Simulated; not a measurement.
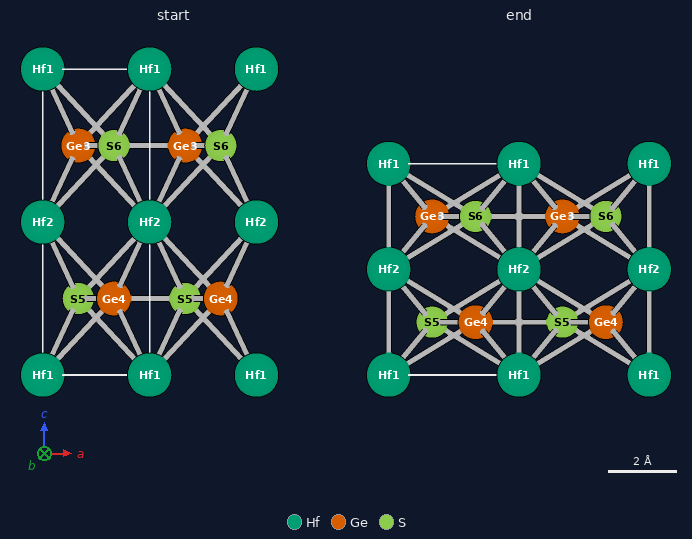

The structure of a crystal of HfGeS (built on the KZnP type) (coarse preliminary run) before (left) and after (right) a relaxation, at one scale.

The picture is a ball-and-stick view of the cell of the calculation, repeated 2 × 1 × 1 with one cell outlined, seen along the b axis.

Case: KZnP type (P6_3/mmc, No. 194).

The calculation used DFT PBE, scalar-relativistic, plane waves, PAW.

Input
```yaml
crystal:
  lattice:
    - [3.6699699997, 0.0, 0.0]
    - [-1.8349849999, 3.1782872509, 0.0]
    - [0.0, 0.0, 9.0986579874]
  atoms:
    - { symbol: Hf, position: [0.0, 0.0, 0.0] }
    - { symbol: Hf, position: [0.0, 0.0, 0.5] }
    - { symbol: Ge, position: [0.3333333333, 0.6666666667, 0.75] }
    - { symbol: Ge, position: [0.6666666667, 0.3333333333, 0.25] }
    - { symbol: S, position: [0.3333333333, 0.6666666667, 0.25] }
    - { symbol: S, position: [0.6666666667, 0.3333333333, 0.75] }
basis:
  ecutwfc: 420
kpoints:
  mp_grid: { grid: [6, 6, 2] }
hamiltonian:
  xc: pbe
scf:
  occupations: { method: gaussian, width: 0.1 }
  lower_state_search: "off"
output:
  forces: true
  stress: true
  eigenvalues: true
relax:
  adjacent_minimum: "off"
  f_tol: 0.04
  max_steps: 70
  cell: { stress_tol: 0.4 }
```

Command:
```bash
dft run input.yaml --threads 1 --pin off --max-ram 2560MiB --backend cpu --events-out ev --progress --plain --runs-dir out
```

Question: What changed between the two?

Answer: After 12 accepted moves (14 points after the start) the energy has fallen by 1075 meV per atom. All forces vanish by symmetry, so only the cell relaxes. Pressure: 22.51 GPa at the start and −0.04 GPa at the end. At 2 points the geometry stayed and the basis and grid were re-selected for the new cell (energy shift of 26.0 meV per atom at most each time). The atoms keep their places relative to the cell (all moves are under 0.005 Å). The drawn cell changes as follows: a = b 3.670 → 4.474 Å (+21.9 %), c 9.099 → 6.289 Å (−30.9 %); the volume changes by +2.7 %. Some distances before and after: Hf1–Hf2 4.549 → 3.144 Å, Ge3–S6 2.119 → 2.583 Å, Hf1–Ge3 3.109 → 3.024 Å, Hf1–S5 3.109 → 3.024 Å. The space group stays P6_3/mmc (No. 194).

Run time: the PBE cell relaxation behind this (6 atoms in its input) took 1.7 min of wall time on one thread of Arm Neoverse V1, with a peak memory of 0.42 GiB. The host was shared, so the time is rough. The program was a development build.
